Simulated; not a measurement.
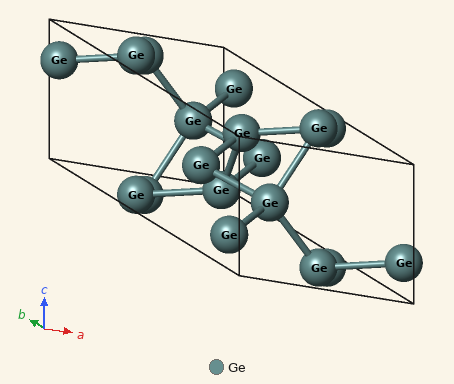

The crystal in a ball-and-stick representation, seen slightly off an axis. The edges of the conventional unit cell are marked.

Ge, space group C2/c (No. 15), a = 5.47 Å, b = 13.55 Å, c = 4.03 Å, α = 90.00°, β = 104.62°, γ = 90.00°.

Electronic-structure method: DFT PBE, scalar-relativistic, plane waves, PAW. Parameters: a 420 eV plane-wave basis, k-points about 0.16 Å⁻¹ apart, Gaussian smearing of 0.02 eV, no spin polarisation.

Question: Metal or not?

Answer: A semiconductor at this level, with a gap of 0.35 eV on the k-mesh (the true edges may lie between mesh points, so the gap can be somewhat smaller).

The starting point was a random cell made by a generator, so it need not be a real form of the element. The final geometry of a relaxation with DFT PBE, scalar-relativistic, plane waves, PAW is shown.

Cost: the PBE cell relaxation behind this (6 atoms in its input) took 37 s (wall time) on 4 threads (processor not recorded). The program was a development build.
